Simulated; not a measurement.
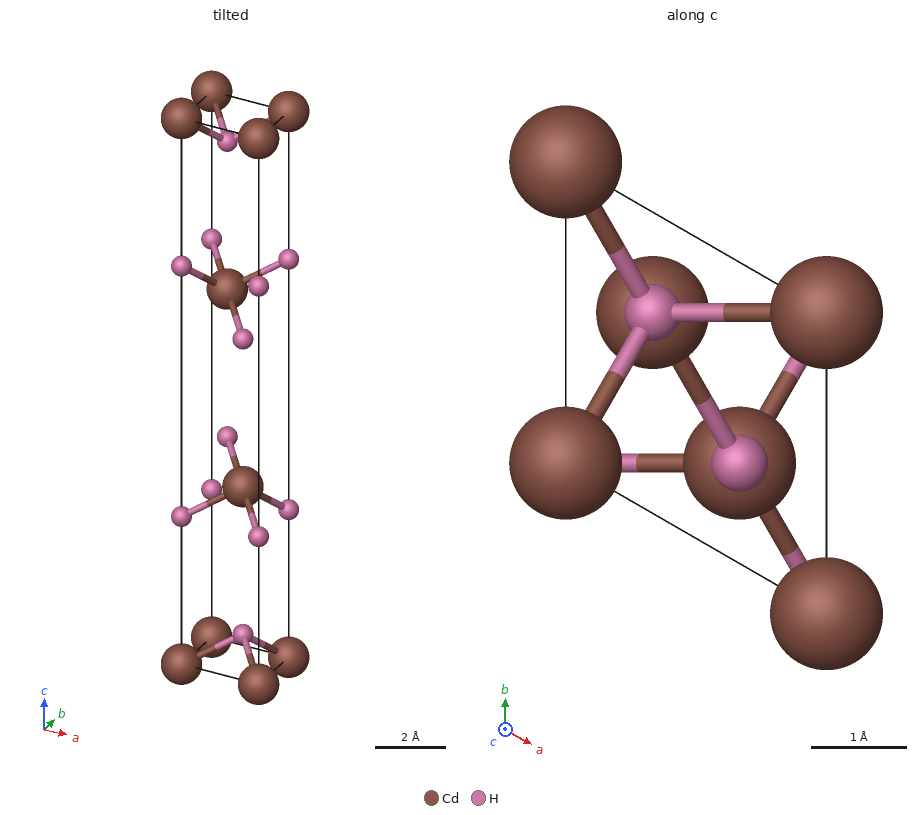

Ball-and-stick drawing of the structure, looking slightly off an axis and along the c axis. One conventional unit cell is framed, with atoms on its boundary repeated. Cell: a = 3.17 Å, b = 3.17 Å, c = 16.17 Å, α = 90.00°, β = 90.00°, γ = 120.00°.

It goes back to a structure type filled with these elements by a generator (whether the compound takes this form wasn't checked). Earlier steps of the study, as a rule a relaxation of our own, may have changed the cell and positions, so they can lie some per cent off the listed ones. It was run through an electronic-structure code as a DFT input.

Notes on the structure:

Answer. Formula: CdH2. It belongs to space group R-3m (No. 166) and has a rhombohedral (trigonal R) lattice. Counting shared atoms by their share gives 3 Cd, 6 H, or 9 atoms. Cd is linked to six H in a distorted octahedral arrangement at about 2.1 Å. The neighbours of H are three Cd in a trigonal pyramidal arrangement at about 2.1 Å. The contacts within bonding distance build CdH2 layers parallel to (001).

Method used: unnamed code, DFT PBE, scalar-relativistic, plane waves, PAW. It ran with 420 eV cutoff, k-points about 0.19 Å⁻¹ apart, Gaussian smearing of 0.02 eV, no spin polarisation.

What is the electronic character?

Answer. A semiconductor at this level, with a gap of 1.75 eV, indirect.

How charged are the atoms, by the Bader scheme?

Answer. Cd +0.76 e; H -0.38 e.

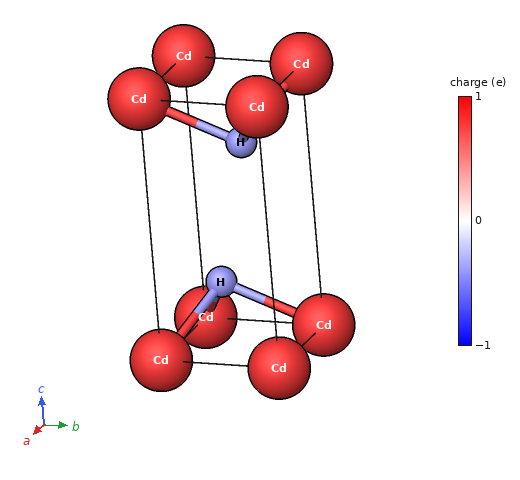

The atoms coloured by those charges. The run's cell of 3 atoms is drawn in a reduced setting, so axes and origin can differ from the first picture.

Is the structure relaxed at this level of theory?

Answer. Yes. All forces vanish to within 0.01 eV/Å. The pressure is 0.0 GPa, close to zero.

The PBE single point behind this (3 atoms in its input) took 50 s (wall time) on one thread of Intel Xeon at 2.7 GHz, with a peak memory of 0.55 GiB. Command: `dft run input.yaml --threads 1 --pin off --max-ram 2560MiB --backend cpu --events-out ev --progress --plain --runs-dir out`. The host was shared, and the program was a development build.
